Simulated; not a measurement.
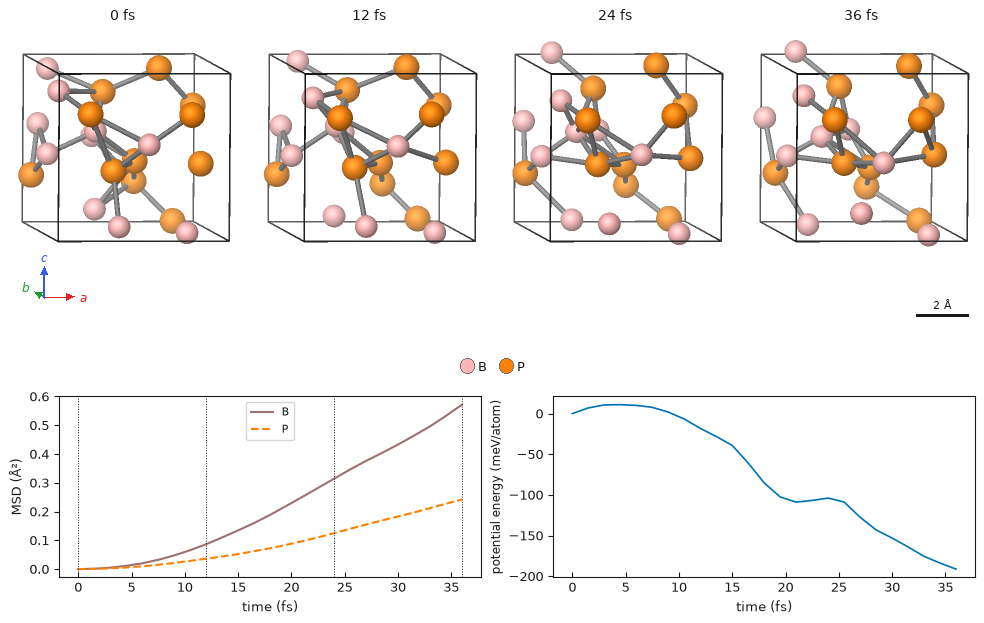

A Born-Oppenheimer molecular dynamics run of an amorphous cell of composition B₁₀P₁₁ (21 atoms in the cell), 36 fs long. Frames and the history of the run. Style: ball-and-stick. Shown: the simulation cell, slightly off an axis. Bonds to atoms that aren't drawn are left out.

These are results of DFT PBE, scalar-relativistic, plane waves, PAW, not measurements. Run with plane-wave cutoff 320 eV; k-point mesh 1 × 1 × 1; Fermi-Dirac smearing 0.345 eV; set temperature 4000 K; time step 1.5 fs.

Question: What do the frames and curves show?

Answer: Over the second half the temperature averages 4210 K (spread ±166 K). The potential energy still changes at the end, so equilibrium isn't shown. The potential energy in the second half lies on average 135 meV per atom below the first frame. The mean pressure there is 6.4 GPa. In the second half of the run the atoms are, in the root-mean-square, this far from where they began (common drift taken out): B 0.61 Å, P 0.39 Å. The run lasts only 36 fs, too short to tell vibration from diffusion. Bond changes: 2 B–B bonds form between 24 fs and 36 fs; one P–P bond breaks at about 28 fs.

Limits of the set-up: the cutoff lies below the recommended one; the periodic images lie only 6.5 Å apart, so the values are limited by the cell's size.

Cost: 17 s on 2 threads of Intel(R) Xeon(R) 6975P-C (Granite Rapids), on a shared host, peak memory 0.41 GiB.
